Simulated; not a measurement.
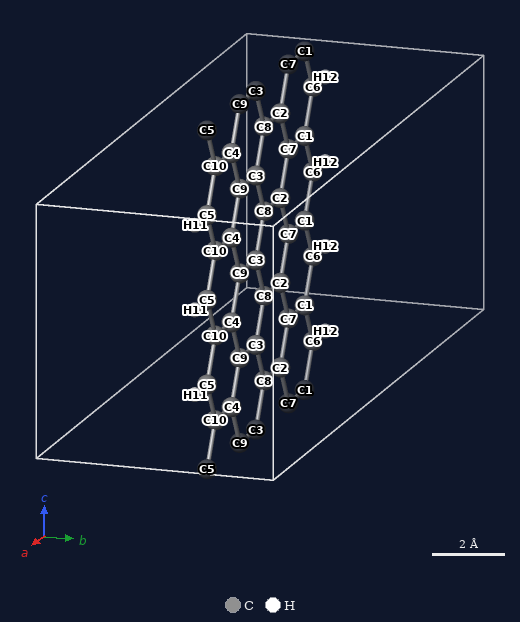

The starting structure (ball-and-stick view of the 3 repeat of the cell, with the vacuum cut short, seen slightly off an axis; neighbours outside the cell are drawn fainter; atoms are numbered from 1 in the order of the input). Near neighbours in the crystal (not all of them lie inside the picture): C has 3 C at 1.42 Å; C has 2 C at 1.42 Å and 1 H at 1.09 Å; H has 1 C at 1.09 Å.

**Run report: C5H, geometry relaxation (part 1 of 2)**

C5H (12 atoms in the cell), computed with DFT PBE, scalar-relativistic, plane waves, PAW, no spin polarisation.

It belongs to a series of runs on one base structure; here: zigzag ribbon, 5 formula units a period, edges capped with H. Figures and captions count atoms from 1; the log counts them from 0 in places.

## What the program printed
```
Engine: dft, aarch64-unknown-linux-gnu
Pseudopotentials: kind: paw
Pseudopotential: C, paw, valence charge 4, recommended cutoff 420 eV (normal), C.paw
Pseudopotential: H, paw, valence charge 1, recommended cutoff 420 eV (normal), H.paw
Functional definition: PBE
  parameter kappa = 0.804
  parameter beta = 0.06672455060314922
  exchange = pbe_x(kappa = kappa, mu = beta*pi^2/3)
  correlation = pbe_c(beta = beta)
Crystal: 12 atoms, lattice volume = 467.950 Å³
Basis set: ecut = 420 eV, 9099 PW (Γ), exchange–correlation on 288×128×36 points (8 copies of the dense FFT grid, shifted against one another)
Bands: 33, of which v1, the nominal top of the filled ones, is band 21 counted from 1 (20 counted from 0)
Symmetry: 8 space group operations
Space group: Pmma (ITA 51), of the structure as read, at distance tolerance 7.8e-5 Å
k-points: 12 of 22
Non-local potential: C, projectors of the file, l = 0: 2, l = 1: 2, l = 2: 1
Non-local potential: H, projectors of the file, l = 0: 2, l = 1: 1
PAW form: soft (Blöchl's): semilocal exchange-correlation on the pseudo side does not see the compensation charge
PAW one-centre angular grid: C, 110 points (default); XC on 64 Gauss nodes
PAW one-centre angular grid: H, 110 points (default); XC on 64 Gauss nodes
Initial density: superposition of atomic densities (neutral atoms: chi_scale 0, normalization atom), corrected by the library's trained network
Initial wavefunctions: pseudopotential atomic-orbital guess
Functional: x = pbe(κ = 0.804, μ = 0.2195149727645171), c = pbe(β = 0.06672455060314922)
SCF iter   1: F=—  HF=-2540.662313 eV  |F-HF|=—  |Δ(HF+E_count)|=         —  Δρ=2.25e-3  dr2=5.35e-2  ethr=1.77e-3  ⟨swp⟩=10.1  Hψ=2543  notcnv=0  defer=20
preconditioner: auto → LDOS  [metal: Δε(μ)=0.034 eV  Ē_g=13.911 eV  σ=0.050 eV  W_gap=0.33  n_scr=46 (ndim 8)  ℏωp=11.1 eV  f_vac=0.719  D(μ)=9.11/eV (n_scr^D=52)  β→1.0]
SCF iter   2: F=—  HF=-2540.655953 eV  |F-HF|=—  |Δ(HF+E_count)|=   6.36e-3  Δρ=1.20e-3  dr2=1.32e-2  ethr=1.27e-4  ⟨swp⟩=4.0  Hψ=833  notcnv=0  defer=75
SCF iter   3: F=—  HF=-2540.656126 eV  |F-HF|=—  |Δ(HF+E_count)|=   1.73e-4  Δρ=8.21e-4  dr2=7.41e-3  ethr=3.15e-5  ⟨swp⟩=2.2  Hψ=551  notcnv=0  defer=75
SCF iter   4: F=—  HF=-2540.655471 eV  |F-HF|=—  |Δ(HF+E_count)|=   6.55e-4  Δρ=5.79e-4  dr2=2.61e-3  ethr=1.76e-5  ⟨swp⟩=2.3  Hψ=564  notcnv=0  defer=75
SCF iter   5: F=—  HF=-2540.655453 eV  |F-HF|=—  |Δ(HF+E_count)|=   1.87e-5  Δρ=2.38e-4  dr2=4.80e-4  ethr=6.21e-6  ⟨swp⟩=2.4  Hψ=586  notcnv=0  defer=75
SCF iter   6: F=—  HF=-2540.655512 eV  |F-HF|=—  |Δ(HF+E_count)|=   5.97e-5  Δρ=1.03e-4  dr2=5.01e-5  ethr=1.14e-6  ⟨swp⟩=2.3  Hψ=524  notcnv=0  defer=75
SCF iter   7: F=—  HF=-2540.655790 eV  |F-HF|=—  |Δ(HF+E_count)|=   2.78e-4  Δρ=6.82e-5  dr2=2.53e-5  ethr=1.19e-7  ⟨swp⟩=2.0  Hψ=610  notcnv=0  defer=75
SCF iter   8: F=—  HF=-2540.655797 eV  |F-HF|=—  |Δ(HF+E_count)|=   6.91e-6  Δρ=2.08e-5  dr2=1.47e-6  ethr=6.03e-8  ⟨swp⟩=2.0  Hψ=517  notcnv=0  defer=75
SCF iter   9: F=-2540.655805 eV  HF=-2540.655804 eV  |F-HF|=8.66e-7  |Δ(HF+E_count)|=   6.84e-6  Δρ=5.04e-6  dr2=8.32e-8  ethr=2.38e-10  ⟨swp⟩=24.2  Hψ=4210  notcnv=0
SCF 1 converged in 9 iterations: F = -2540.655805 eV  dr2 = 8.32e-8
  greatest PAW one-centre occupation: 0.672 electrons in one spin orbital (limit 2), on the C atom at site 6 (counted from 0), in its partial waves of l = 0
relax step   1: F+E_penalty+E_count = -2540.65580474 eV  Δ(F+E_penalty+E_count) = +0.000e0 eV  max|allowed force component| = 1.704e0 eV/Å  Δτ_max = 0.0000 Å  P = -0.201 GPa  Ω = 467.950 Å³  fix = [a, b, alpha, beta, gamma]  reactions: a +0.150, b -0.011 GPa  (9 SCF iters, dr2 threshold 1.00e-7 eV, accepted)
Crystal: 12 atoms, lattice volume = 467.649 Å³
Initial density: handed on by an earlier stage of this run
Initial wavefunctions: those handed on with the density
iter 1 solved again at ethr=2.13e-5 eV; its pass at ethr=3.10e-3 eV (dr2=8.93e-3 eV) is discarded
SCF iter   1: F=—  HF=-2540.699341 eV  |F-HF|=—  |Δ(HF+E_count)|=         —  Δρ=1.22e-3  dr2=9.05e-3  ethr=2.13e-5  ⟨swp⟩=2.2  Hψ=1504  notcnv=0
preconditioner: auto → LDOS  [metal: Δε(μ)=0.013 eV  Ē_g=13.809 eV  σ=0.050 eV  W_gap=0.15  n_scr=46 (ndim 8)  ℏωp=11.1 eV  f_vac=0.724  D(μ)=7.61/eV (n_scr^D=46)  β→1.0]
SCF iter   2: F=—  HF=-2540.696995 eV  |F-HF|=—  |Δ(HF+E_count)|=   2.35e-3  Δρ=5.32e-4  dr2=1.37e-3  ethr=2.13e-5  ⟨swp⟩=3.1  Hψ=765  notcnv=0
SCF iter   3: F=—  HF=-2540.697435 eV  |F-HF|=—  |Δ(HF+E_count)|=   4.40e-4  Δρ=3.32e-4  dr2=1.11e-3  ethr=3.26e-6  ⟨swp⟩=2.9  Hψ=712  notcnv=0
SCF iter   4: F=—  HF=-2540.697682 eV  |F-HF|=—  |Δ(HF+E_count)|=   2.47e-4  Δρ=1.04e-4  dr2=1.15e-4  ethr=2.65e-6  ⟨swp⟩=2.2  Hψ=521  notcnv=0
SCF iter   5: F=—  HF=-2540.697706 eV  |F-HF|=—  |Δ(HF+E_count)|=   2.43e-5  Δρ=6.27e-5  dr2=1.76e-5  ethr=2.74e-7  ⟨swp⟩=2.4  Hψ=723  notcnv=0
SCF iter   6: F=—  HF=-2540.697704 eV  |F-HF|=—  |Δ(HF+E_count)|=   2.24e-6  Δρ=1.64e-5  dr2=2.22e-6  ethr=4.18e-8  ⟨swp⟩=2.0  Hψ=680  notcnv=0
SCF iter   7: F=-2540.697706 eV  HF=-2540.697706 eV  |F-HF|=5.62e-7  |Δ(HF+E_count)|=   1.68e-6  Δρ=5.38e-6  dr2=1.96e-7  ethr=2.86e-9  ⟨swp⟩=16.7  Hψ=3314  notcnv=0
SCF 2 converged in 7 iterations: F = -2540.697706 eV  dr2 = 1.96e-7
  greatest PAW one-centre occupation: 0.673 electrons in one spin orbital (limit 2), on the C atom at site 9 (counted from 0), in its partial waves of l = 0
relax step   2: F+E_penalty+E_count = -2540.69770628 eV  Δ(F+E_penalty+E_count) = -4.190e-2 eV  max|allowed force component| = 7.971e-1 eV/Å  Δτ_max = 0.0118 Å  P = -0.076 GPa  Ω = 467.649 Å³  energy of the carried Pulay correction = +2.065e-4 eV  fix = [a, b, alpha, beta, gamma]  reactions: a +0.177, b -0.011 GPa  (7 SCF iters, dr2 threshold 1.20e-6 eV, accepted)
Crystal: 12 atoms, lattice volume = 467.071 Å³
Basis set: ecut = 420 eV, 9087 PW (Γ), exchange–correlation on 288×128×36 points (8 copies of the dense FFT grid, shifted against one another)
iter 1 solved again at ethr=1.56e-5 eV; its pass at ethr=3.10e-3 eV (dr2=6.56e-3 eV) is discarded
SCF iter   1: F=—  HF=-2540.711503 eV  |F-HF|=—  |Δ(HF+E_count)|=         —  Δρ=1.21e-3  dr2=6.79e-3  ethr=1.56e-5  ⟨swp⟩=2.2  Hψ=1541  notcnv=0
preconditioner: auto → LDOS  [metal: Δε(μ)=0.010 eV  Ē_g=13.821 eV  σ=0.050 eV  W_gap=0.12  n_scr=46 (ndim 8)  ℏωp=11.1 eV  f_vac=0.723  D(μ)=7.52/eV (n_scr^D=46)  β→1.0]
SCF iter   2: F=—  HF=-2540.709518 eV  |F-HF|=—  |Δ(HF+E_count)|=   1.99e-3  Δρ=4.84e-4  dr2=1.17e-3  ethr=1.56e-5  ⟨swp⟩=2.2  Hψ=748  notcnv=0
SCF iter   3: F=—  HF=-2540.710019 eV  |F-HF|=—  |Δ(HF+E_count)|=   5.02e-4  Δρ=3.01e-4  dr2=7.01e-4  ethr=2.80e-6  ⟨swp⟩=2.0  Hψ=749  notcnv=0
SCF iter   4: F=—  HF=-2540.710008 eV  |F-HF|=—  |Δ(HF+E_count)|=   1.09e-5  Δρ=2.04e-4  dr2=4.46e-4  ethr=1.67e-6  ⟨swp⟩=2.4  Hψ=599  notcnv=0
SCF iter   5: F=—  HF=-2540.710013 eV  |F-HF|=—  |Δ(HF+E_count)|=   4.95e-6  Δρ=8.50e-5  dr2=7.06e-5  ethr=1.06e-6  ⟨swp⟩=1.8  Hψ=418  notcnv=0
SCF iter   6: F=—  HF=-2540.710027 eV  |F-HF|=—  |Δ(HF+E_count)|=   1.38e-5  Δρ=2.37e-5  dr2=4.28e-6  ethr=1.68e-7  ⟨swp⟩=2.7  Hψ=730  notcnv=0
SCF iter   7: F=-2540.710028 eV  HF=-2540.710028 eV  |F-HF|=6.23e-7  |Δ(HF+E_count)|=   7.12e-7  Δρ=8.07e-6  dr2=3.92e-7  ethr=2.86e-9  ⟨swp⟩=17.2  Hψ=3474  notcnv=0
SCF 3 converged in 7 iterations: F = -2540.710028 eV  dr2 = 3.92e-7
  greatest PAW one-centre occupation: 0.674 electrons in one spin orbital (limit 2), on the C atom at site 5 (counted from 0), in its partial waves of l = 0
relax step   3: F+E_penalty+E_count = -2540.71002833 eV  Δ(F+E_penalty+E_count) = -1.232e-2 eV  max|allowed force component| = 3.283e-2 eV/Å  Δτ_max = 0.0132 Å  P = +0.007 GPa  Ω = 467.071 Å³  energy of the carried Pulay correction = +6.047e-4 eV  fix = [a, b, alpha, beta, gamma]  reactions: a -0.024, b -0.011 GPa  (7 SCF iters, dr2 threshold 1.20e-6 eV, accepted)
Crystal: 12 atoms, lattice volume = 467.211 Å³
Basis set: ecut = 420 eV, 9091 PW (Γ), exchange–correlation on 288×128×36 points (8 copies of the dense FFT grid, shifted against one another)
iter 1 solved again at ethr=1.56e-7 eV; its pass at ethr=3.10e-3 eV (dr2=6.55e-5 eV) is discarded
SCF iter   1: F=—  HF=-2540.709929 eV  |F-HF|=—  |Δ(HF+E_count)|=         —  Δρ=1.30e-4  dr2=6.18e-5  ethr=1.56e-7  ⟨swp⟩=2.1  Hψ=1332  notcnv=0
preconditioner: auto → LDOS  [insulator: Δε(μ)=0.081 eV  Ē_g=13.818 eV  σ=0.050 eV  W_gap=0.55  n_scr=46 (ndim 8)  ℏωp=11.1 eV  f_vac=0.724  D(μ)=7.89/eV (n_scr^D=46)  ε∞_Penn≈1.6  β→1.0]
SCF iter   2: F=—  HF=-2540.710005 eV  |F-HF|=—  |Δ(HF+E_count)|=   7.58e-5  Δρ=6.38e-5  dr2=2.32e-5  ethr=1.47e-7  ⟨swp⟩=2.3  Hψ=810  notcnv=0
SCF iter   3: F=—  HF=-2540.710011 eV  |F-HF|=—  |Δ(HF+E_count)|=   6.68e-6  Δρ=2.40e-5  dr2=2.78e-6  ethr=5.52e-8  ⟨swp⟩=2.0  Hψ=688  notcnv=0
SCF iter   4: F=—  HF=-2540.710012 eV  |F-HF|=—  |Δ(HF+E_count)|=   5.75e-7  Δρ=1.24e-5  dr2=1.05e-6  ethr=6.61e-9  ⟨swp⟩=2.2  Hψ=587  notcnv=0
SCF iter   5: F=—  HF=-2540.710013 eV  |F-HF|=—  |Δ(HF+E_count)|=   9.08e-7  Δρ=7.96e-6  dr2=5.11e-7  ethr=2.50e-9  ⟨swp⟩=1.0  Hψ=396  notcnv=0
SCF iter   6: F=—  HF=-2540.710014 eV  |F-HF|=—  |Δ(HF+E_count)|=   8.44e-7  Δρ=4.15e-6  dr2=1.53e-7  ethr=1.22e-9  ⟨swp⟩=2.7  Hψ=656  notcnv=0
SCF iter   7: F=-2540.710014 eV  HF=-2540.710014 eV  |F-HF|=2.60e-8  |Δ(HF+E_count)|=   1.69e-7  Δρ=1.44e-6  dr2=2.09e-8  ethr=1.60e-10  ⟨swp⟩=13.7  Hψ=2969  notcnv=0
SCF 4 converged in 7 iterations: F = -2540.710014 eV  dr2 = 2.09e-8
relax step   4: F+E_penalty+E_count = -2540.71001401 eV  Δ(F+E_penalty+E_count) = +1.432e-5 eV  max|allowed force component| = 2.856e-3 eV/Å  Δτ_max = 0.0013 Å  P = -0.003 GPa  Ω = 467.211 Å³  energy of the carried Pulay correction = +5.084e-4 eV  fix = [a, b, alpha, beta, gamma]  reactions: a -0.003, b -0.011 GPa  (7 SCF iters, dr2 threshold 6.74e-8 eV, accepted)
Initial wavefunctions: pseudopotential atomic-orbital guess (no wavefunctions were taken with the density)
iter 1 solved again at ethr=4.39e-7 eV; its pass at ethr=3.10e-3 eV (dr2=1.84e-4 eV) is discarded
SCF iter   1: F=—  HF=-2540.709173 eV  |F-HF|=—  |Δ(HF+E_count)|=         —  Δρ=6.02e-6  dr2=4.21e-8  ethr=4.39e-7  ⟨swp⟩=5.6  Hψ=4033  notcnv=0  defer=1
eigensolver tolerance schedule: the retry pair's looser diagonalisation over-reported the residual by 4382.80 of it (diagonalisation noise at 1.64 of the residual, at the tolerance the schedule requests for it); recorded, not acted on — ethr = c·dr2/N_el stays at c = 1.0e-1
preconditioner: auto → LDOS  [insulator: Δε(μ)=0.081 eV  Ē_g=13.823 eV  σ=0.050 eV  W_gap=0.55  n_scr=46 (ndim 8)  ℏωp=11.1 eV  f_vac=0.724  D(μ)=7.88/eV (n_scr^D=46)  ε∞_Penn≈1.6  β→1.0]
SCF iter   2: F=—  HF=-2540.709445 eV  |F-HF|=—  |Δ(HF+E_count)|=   2.71e-4  Δρ=1.57e-6  dr2=1.64e-8  ethr=1.00e-10  ⟨swp⟩=3.0  Hψ=873  notcnv=0  defer=2
SCF iter   3: F=—  HF=-2540.709445 eV  |F-HF|=—  |Δ(HF+E_count)|=   1.47e-8  Δρ=9.14e-7  dr2=5.75e-9  ethr=3.90e-11  ⟨swp⟩=2.0  Hψ=600  notcnv=0  defer=2
SCF iter   4: F=—  HF=-2540.709445 eV  |F-HF|=—  |Δ(HF+E_count)|=   2.40e-9  Δρ=4.79e-7  dr2=2.51e-9  ethr=1.37e-11  ⟨swp⟩=2.2  Hψ=593  notcnv=0  defer=2
SCF iter   5: F=—  HF=-2540.709445 eV  |F-HF|=—  |Δ(HF+E_count)|=   4.99e-9  Δρ=2.98e-7  dr2=9.11e-10  ethr=5.99e-12  ⟨swp⟩=1.0  Hψ=391  notcnv=0  defer=2
SCF iter   6: F=—  HF=-2540.709445 eV  |F-HF|=—  |Δ(HF+E_count)|=   1.43e-9  Δρ=1.65e-7  dr2=2.15e-10  ethr=2.17e-12  ⟨swp⟩=2.2  Hψ=573  notcnv=0  defer=2
SCF iter   7: F=-2540.709445 eV  HF=-2540.709445 eV  |F-HF|=2.14e-10  |Δ(HF+E_count)|=  5.74e-10  Δρ=7.88e-8  dr2=3.09e-11  ethr=1.00e-12  ⟨swp⟩=13.2  Hψ=2763  notcnv=0
SCF 5 converged in 7 iterations: F = -2540.709445 eV  dr2 = 3.09e-11
relax step   5: F+E_penalty+E_count = -2540.70944494 eV  Δ(F+E_penalty+E_count) = +5.691e-4 eV  max|allowed force component| = 3.051e-3 eV/Å  Δτ_max = 0.0000 Å  P = -0.005 GPa  Ω = 467.211 Å³  fix = [a, b, alpha, beta, gamma]  reactions: a -0.007, b -0.004 GPa  stress off target by 3.20e-3 GPa on what of the cell is left free  SCF on the basis re-selected at this cell (its energy is not comparable with the rows above)  (7 SCF iters)
```

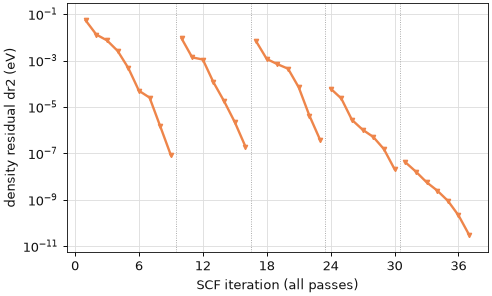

Convergence of the self-consistent field: density residual dr2 against the SCF iteration. The dotted lines part the SCF passes of the relaxation: geometry steps, rejected trials and re-solves on a re-selected basis. The 5 passes take 7 to 9 iterations each, 37 in all.

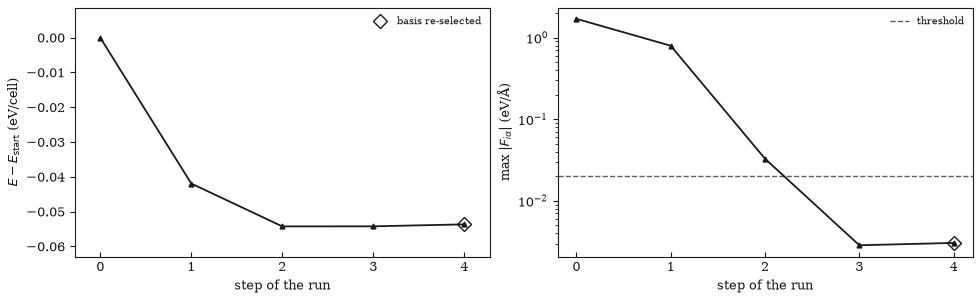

Progress of the relaxation, step by step (the first geometry is step 0 here and step 1 in the log).

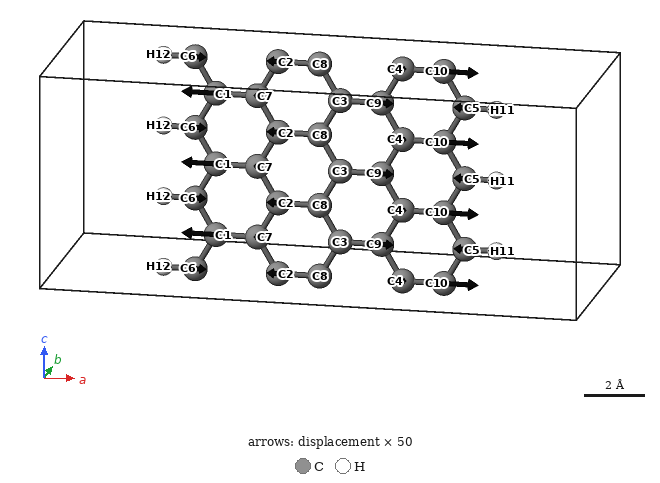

The starting structure with the displacements as black arrows, magnified 50 times (ball-and-stick view of the 3 repeat of the cell, with the vacuum cut short, seen slightly off an axis). The largest moves relative to the cell, 0.024 Å, are those of C1 and C10. Largest moves by element: C 0.024 Å, H 0.006 Å. Along the periodic axis the drawn cell goes c 7.400 → 7.388 Å (−0.2 %). Among the contacts that change: C1–C7 1.424 → 1.445 Å, C1–C6 1.424 → 1.407 Å, C2–C8 1.424 → 1.434 Å, C2–C7 1.424 → 1.420 Å. Among the angles that change: C10–C5–C10 120.0° → 122.2°. After 3 geometry steps the energy has fallen by 54.2 meV per cell of the calculation. The largest force component goes from 1.7 to 0.0031 eV/Å. A last SCF at the same geometry on a re-selected plane-wave basis shifts the energy by +0.6 meV per cell of the calculation. (Atoms are counted from 1 in the order of the input.)

Time and hardware: a run of the PBE cell relaxation behind this (12 atoms in its input) took 26 s of wall time on 4 threads of Arm Neoverse V1, with a peak memory of 0.9 GiB. Command: `dft run input.yaml --threads 4 --pin off --max-ram 12288MiB --backend cpu --events-out ev --progress --plain --runs-dir out`. The host was shared, so the time is rough. The program was a development build.
